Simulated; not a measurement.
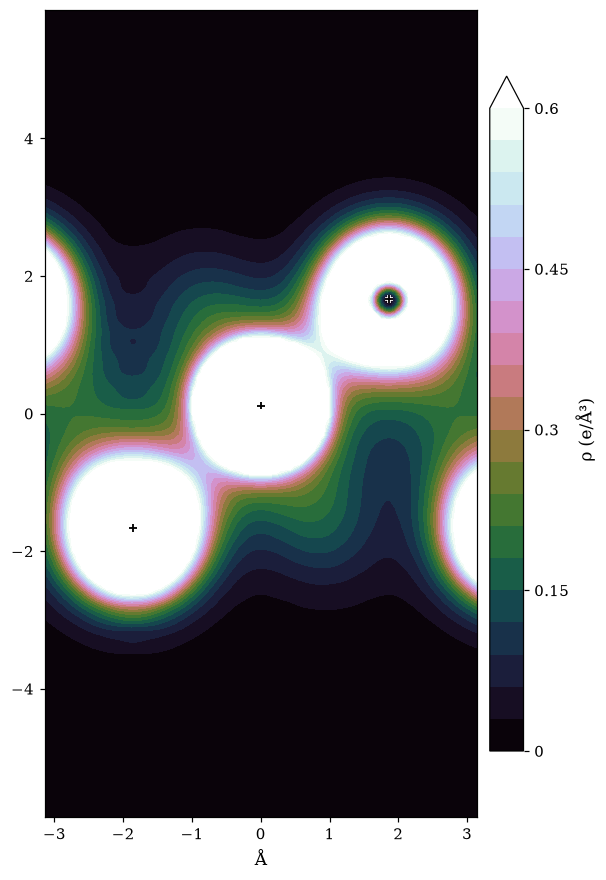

The valence pseudo-density on a plane through atoms (crosses mark nuclei in the plane).

Level of theory: DFT, PBE, plane waves, PAW.

Candidates:
A. MoSeS (slab), a = 3.22 Å, b = 3.22 Å, c = 30.29 Å, α = 90.00°, β = 90.00°, γ = 120.00°. Started from the 1T monolayer (Janus) prototype, which need not be the ambient phase; computed without spin polarisation.
B. SiGe, a = 4.18 Å, b = 4.18 Å, c = 5.52 Å, α = 90.00°, β = 90.00°, γ = 120.00°. Space group P6₃/mmc; started from the h-MgO (five-fold) prototype, which need not be the ambient phase.
C. PbS, a = 5.97 Å, b = 5.97 Å, c = 5.97 Å, α = 90.00°, β = 90.00°, γ = 90.00°. Space group Fm-3m; started from the rocksalt prototype, which need not be the ambient phase.

Which candidate gave the map?

Answer. Candidate A: MoSeS on the (110) plane of the calculation cell, a cut from vacuum to vacuum, which holds Mo, S and Se. Mo–S (2.42 Å): the density is about 0.57 e/Å³ at the midpoint. Mo–Se (2.57 Å): the density is about 0.46 e/Å³ at the midpoint.

Wall time of the runs: PBE band structure (2 atoms), 0.5 s on 4 threads of Intel Xeon 6975P-C (Granite Rapids); PBE single point (4 atoms), 2 s on 4 threads of Arm Neoverse N1; PBE relaxation (3 atoms), 20 s on 4 threads of Arm Neoverse V2. Each time covers all that its run computed. The hosts were shared, so the times are rough. The program was a development build.
